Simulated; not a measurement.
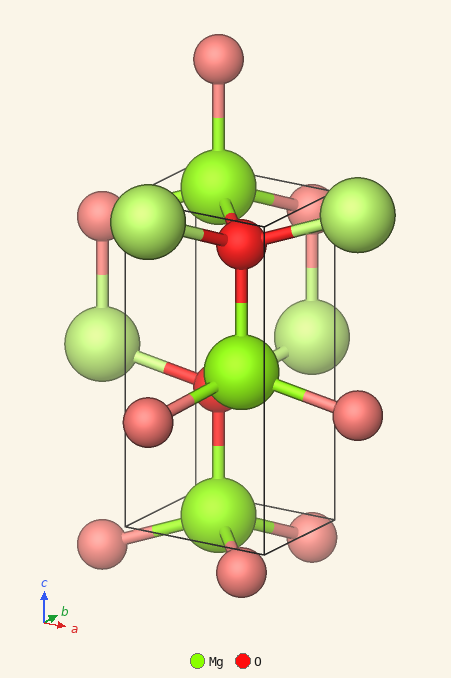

An orthographic ball-and-stick view of the structure, slightly off an axis. The lines enclose the conventional unit cell; boundary atoms appear with their images. Bonds that leave the box are completed with the atoms at their other ends, in fainter colours.

MgO, wurtzite, space group P6_3mc (No. 186), a = 3.288 Å, b = 3.288 Å, c = 5.135 Å, α = 90.00°, β = 90.00°, γ = 120.00°. Provenance: a structure type filled with these elements by a generator (whether the compound takes this form wasn't checked). The cell was then strained or its atoms displaced on purpose. It was run through an electronic-structure code as a DFT input.

This one geometry was computed with an electronic-structure code (DFT, plane waves, PAW) at three levels of theory: r2SCAN, PBE and HSE06. It was relaxed with r2SCAN and then strained.

Which level gives the highest pressure at this volume, and what does that say about its equilibrium volume?

Highest: PBE (1.7 GPa), which points to the largest equilibrium volume. Lowest, with the smallest volume: r2SCAN (-2.1 GPa) and HSE06 (-2.1 GPa). Levels within 0.5 GPa of each other can't be told apart.

How does the band gap change with the level of theory?

PBE: a gap of 3.52 eV, direct; r2SCAN: a gap of 4.18 eV, direct; HSE06: a gap of 5.12 eV, direct.

Collect the results in a table.

| level | cutoff (eV) | k-mesh of the run's cell | gap (eV) | pressure (GPa) |
| --- | --- | --- | --- | --- |
| r2SCAN | 500 | 12×12×6 | 4.18 | -2.1 |
| PBE | 420 | 12×12×6 | 3.52 | 1.7 |
| HSE06 | 420 | 6×6×4 | 5.12 | -2.1 |

Gaps are taken on the k-mesh, the band path or extra points of each run.

Wall-clock times with 4 atoms in the input: PBE single point, 2.4 s on 2 threads; r2SCAN single point, 5.4 s on 2 threads; HSE06 single point, 18 s on one NVIDIA H100 GPU, with 2 threads. They ran on 2 threads of AMD EPYC 7R13 (Zen 3), plus one NVIDIA H100 GPU for one of the runs. Each time covers all that its run computed. The hosts were shared with other jobs. The program was a development build.
